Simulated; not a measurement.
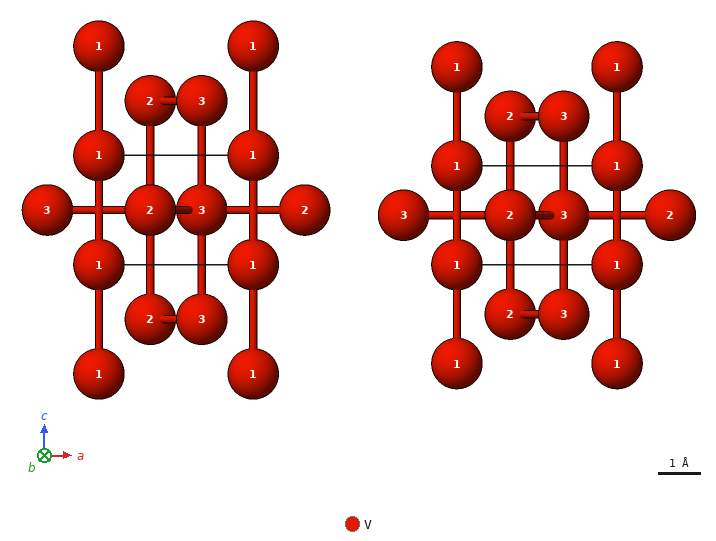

Two geometries of a crystal of V (a generated structure, set up in P6/mmm), drawn at one scale. One is the start of a relaxation, the other its converged end. The picture is a ball-and-stick view of the cell of the calculation, seen along the b axis.

All numbers below come from DFT, r2SCAN, plane waves (500 eV) with PAW, scalar-relativistic. Set-up: plane-wave cutoff 500 eV; k-point mesh 9 × 9 × 12; occupations fermi dirac; smearing width 0.1 eV; no spin polarisation; cell and atoms relaxed; force threshold 0.01 eV/Å; at most 60 steps.

Which of the two is the end point?

Answer. The right one is the relaxed one. Phase: omega (AlB2-type). Over 5 accepted moves (8 points after the start) the energy falls by 0.400 eV per cell of the calculation. All forces vanish by symmetry, so only the cell relaxes. The pressure goes from −3.37 to 0.00 GPa. The line search rejected the trial step at point 3 of the run, counted from 0. The SCF was repeated twice at an unchanged geometry on a basis and grid sized afresh for the cell, which shifted the energy by 0.2 meV per cell of the calculation at most. No atom moves by more than 0.005 Å relative to the cell. Cell: a = b 4.275 → 4.436 Å (+3.8 %), c 2.621 → 2.372 Å (−9.5 %). Volume −2.5 %. Near-neighbour distances that change, for instance: V1–V1 2.621 → 2.372 Å, V2–V3 2.468 → 2.561 Å, V1–V2 2.794 → 2.823 Å. The space group stays P6/mmm (No. 191).

The r2SCAN relaxation behind this (3 atoms in its input) needed 2 min on one thread of Intel Xeon Platinum 8259CL (Skylake/Cascade Lake). Launch command: `dft run input.yaml --threads 1 --pin off --max-ram 3584MiB --backend cpu --events-out ev --progress --plain --runs-dir out`. The host was shared with other jobs. The program was a development build.
